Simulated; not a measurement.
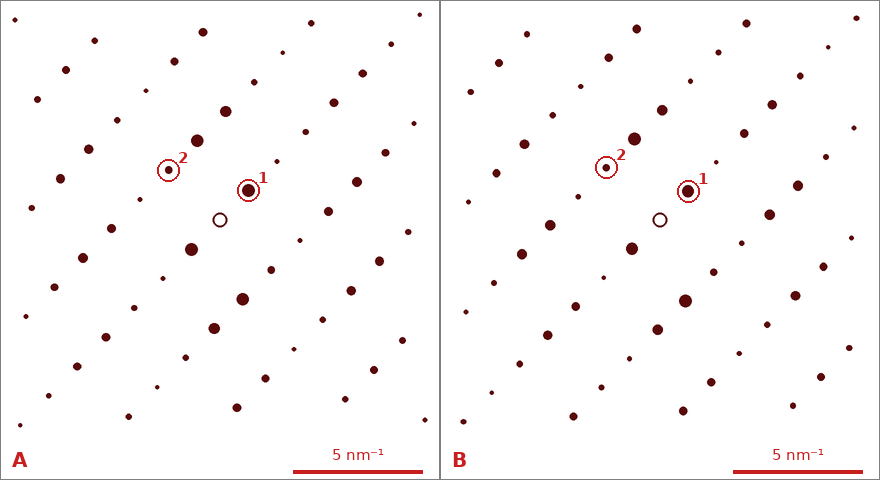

Kinematic electron diffraction patterns (300 kV, B = 0.5 Å², same scale) along [110] of the run's own cell, for the start and the end of one relaxation of EuS2 with DFT PBE, scalar-relativistic, plane waves, PAW. k mesh 10×10×6. The start is a generated model structure, and the relaxation ends in the nearest stationary point of its symmetry, not necessarily the ground state. Spot 1 is 0 0 -1 and spot 2 is -1 1 0 in both.

Start structure:

```
CELL_PARAMETERS angstrom
3.96111 0.00000 0.00000
-1.98056 3.43042 0.00000
0.00000 0.00000 6.39009
ATOMIC_POSITIONS crystal
Eu 0.00000 0.00000 0.00000
S 0.33333 0.66667 0.25200
S 0.66667 0.33333 0.74800
```

> Which pattern belongs to the start structure, and which to the relaxed one?

B is the start: its cell gives d(1) = 6.390 Å, d(2) = 3.430 Å and an angle of 90.0°. A is the relaxed structure, with d(1) = 6.283 Å (-1.7 %), d(2) = 3.590 Å (+4.6 %) and 90.0°.

> Name reflections whose intensity changes strongly on relaxation.

0 0 3 goes from 19 to 4.2 % of the strongest spot; 1 -1 -4 goes from 3 to 12 % of the strongest spot; 1 -1 -2 goes from 45 to 24 % of the strongest spot.

> Summarise the relaxation behind the change.

The volume changed by +7.7 % to 31.16 Å³ an atom; with the mean shift removed, the atoms moved by up to 0.22 Å relative to the cell; the space group stayed P-3m1 (No. 164); the free energy fell by 64 meV an atom. Relaxed cell: a = 4.145 Å, b = 4.145 Å, c = 6.283 Å, α = 90.00°, β = 90.00°, γ = 120.00°.

Cost: the PBE cell relaxation behind this (3 atoms in its input) took 68 s on 2 threads of Arm Neoverse V1, with a peak memory of 0.54 GiB. Launch command: `dft run input.yaml --threads 2 --pin off --max-ram 2662MiB --backend cpu --events-out ev --progress --plain --runs-dir out`. The host was shared with other jobs. The program was a development build.
